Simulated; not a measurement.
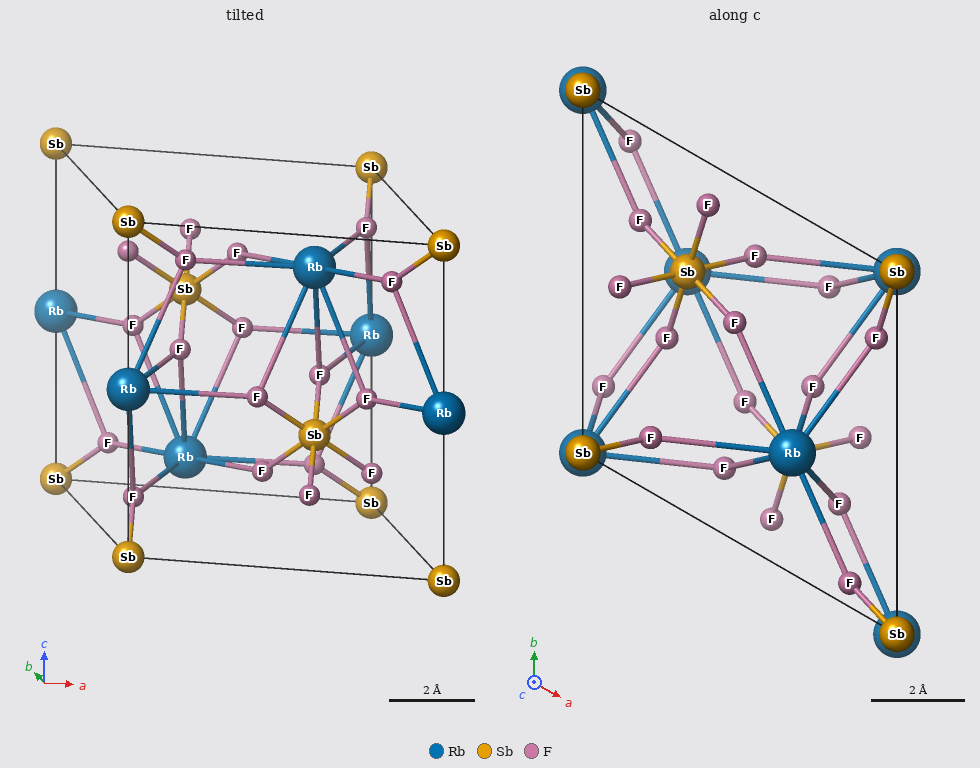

Structure drawing (ball-and-stick), viewed slightly off an axis and along the c axis. One conventional unit cell is outlined, and atoms on its boundary appear in each equivalent place. Cell: a = 7.81 Å, b = 7.81 Å, c = 8.17 Å, α = 90.00°, β = 90.00°, γ = 120.00°.

The picture shows a generated cell, made by putting these elements into a known structure type (the compound may or may not exist in this form); the geometry isn't optimised. The program was used for an electronic-structure calculation on it.

**Describe the crystal.**

Chemical formula RbSbF6. It belongs to space group R-3 (No. 148) and has a rhombohedral (trigonal R) lattice. Counting shared atoms by their share gives 3 Rb, 3 Sb, 18 F, or 24 atoms. Each Rb has twelve F at about 3.1 to 3.3 Å. Around each Sb lie six F in an octahedral arrangement at about 1.9 Å. F is linked to two Rb and one Sb (about 3.1 to 3.3 Å to Rb, 1.9 Å to Sb). With all bonds counted the structure is a three-dimensional framework. Leaving out the bonds to Rb, what remains is separate SbF6 groups.

Run with DFT, PAW plane waves, r2SCAN and these settings: wavefunction cutoff 500 eV, k-points about 0.24 Å⁻¹ apart, Gaussian smearing of 0.014 eV, no spin polarisation.

**Predict the gap.**

An insulator at this level, with a gap of 6.89 eV on the k-mesh.

**Estimate the Bader charges.**

Rb +0.95 e; Sb +3.47 e; F -0.74 e.

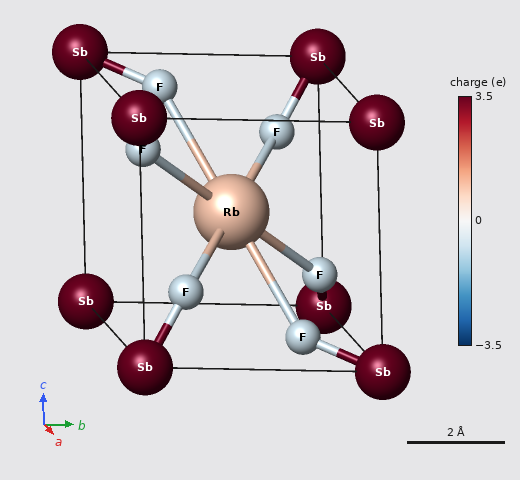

The atoms coloured by those charges. The run's cell of 8 atoms is drawn, so axes and origin can differ from the first picture.

**Is the structure relaxed at this level of theory?**

No. The largest force is 1.39 eV/Å, on F. The pressure is 4.3 GPa, so the cell would expand.

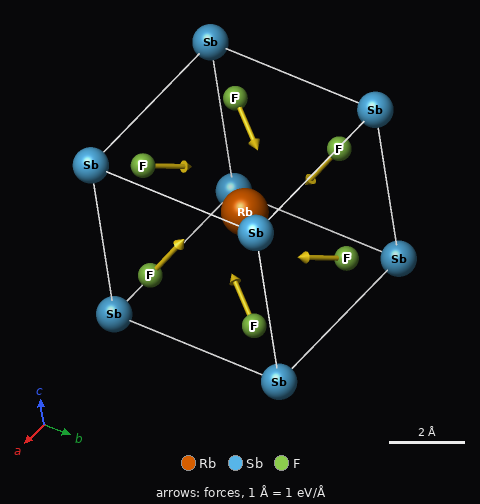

The forces as arrows. The run's cell of 8 atoms is drawn, so axes and origin can differ from the first picture.

The run behind this (8 atoms in its input) took 1.7 min (wall time) on one thread (processor not recorded). The program was a development build.
